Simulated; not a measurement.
Structure (in its standard cell), coordinates from a relaxation with the program, DFT PBEsol, scalar-relativistic, plane waves, PAW; the starting structure was generated, so it need not be a known form of this composition:

```cif
data_structure
_symmetry_space_group_name_H-M 'Fmmm'
_symmetry_Int_Tables_number 69
_cell_length_a 5.0373
_cell_length_b 8.1262
_cell_length_c 17.3754
_cell_angle_alpha 90.000
_cell_angle_beta 90.000
_cell_angle_gamma 90.000
_cell_volume 711.25
loop_
_atom_site_label
_atom_site_type_symbol
_atom_site_symmetry_multiplicity
_atom_site_Wyckoff_symbol
_atom_site_fract_x
_atom_site_fract_y
_atom_site_fract_z
_atom_site_occupancy
Rb1 Rb 8 i 0.00000 0.00000 0.13119 1
```

### Predict the [210] zone-axis pattern (100 kV, kinematic, B = 1 Å²).

The spots form a rectangular net whose two shortest vectors correspond to d = 8.69 Å and 1.58 Å, 90.0° apart. They are 0 0 2 (weak) and 2 -4 0. The pattern has symmetry 2mm. The lattice centring (F) removes all reflections that break h + k = 2n, h + l = 2n; reflections such as 2 -4 -2, 2 -4 2 are allowed by the space group alone, but for these atoms absent or too weak to see.

Strongest reflections with d > 0.80 Å, one of each family (|F|² from tabulated Gaussian fits of the electron scattering factors, times a small damping for the curvature of the Ewald sphere):

| hkl | d (Å) | I (strongest = 100) |
| --- | --- | --- |
| 0 0 4 | 4.344 | 100 |
| 0 0 8 | 2.172 | 31 |
| 2 -4 0 | 1.581 | 16 |
| 2 -4 4 | 1.486 | 14 |
| 0 0 12 | 1.448 | 10 |
| 2 -4 8 | 1.278 | 8 |

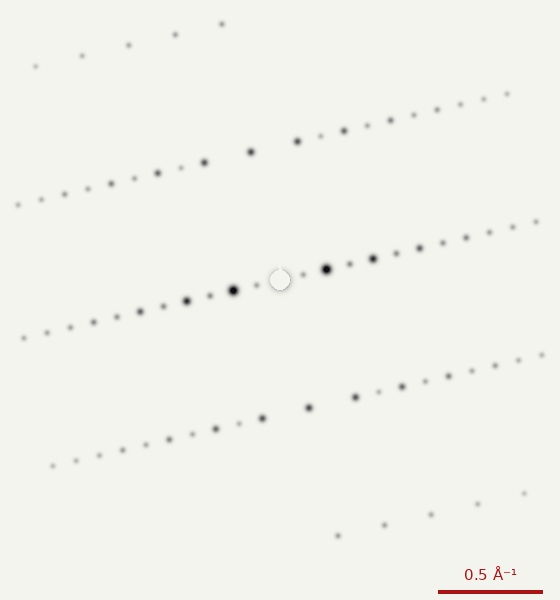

Calculated pattern, seen from the source side with [210] pointing towards the source.

Time and hardware: the PBEsol cell relaxation behind this (4 atoms in its input) needed 52 s on one thread (processor not recorded). The program was a development build.
